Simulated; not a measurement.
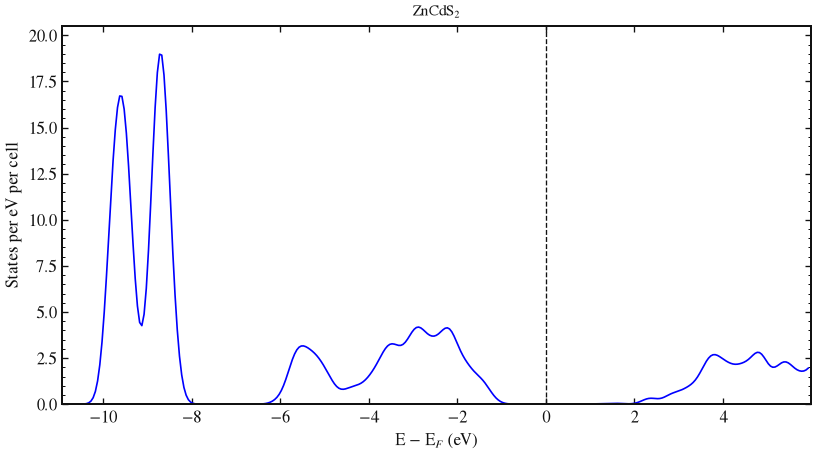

Density of states. Energies are counted from the Fermi level, put mid-gap where there is a gap. The curve is built from the levels of the k mesh with Gaussians 0.4 eV wide, which also blur the band edges.

System: ZnCdS2, space group R3m (No. 160), 4 atoms in the cell, biaxial (xy) strain +2.4%; a = 6.97 Å, b = 6.97 Å, c = 6.97 Å, α = 33.87°, β = 33.87°, γ = 33.87°.

DFT, HSE06, plane waves, PAW, no spin polarisation, 6×6×6 k mesh, 420 eV cutoff.

### Metal or insulator, going by the density of states?

There is a gap; over the k points computed it is 2.35 eV (direct among those points).

### How wide is the upper valence band?

The upper group of valence states starts about 4.9 eV under the valence-band top (which lies at −1.2 eV on this axis), with a gap beneath it; it holds about 12 electrons a cell.

Timing: the HSE06 single point behind this (4 atoms in its input) needed 3.1 min of wall time on 4 threads (processor not recorded). The program was a development build.
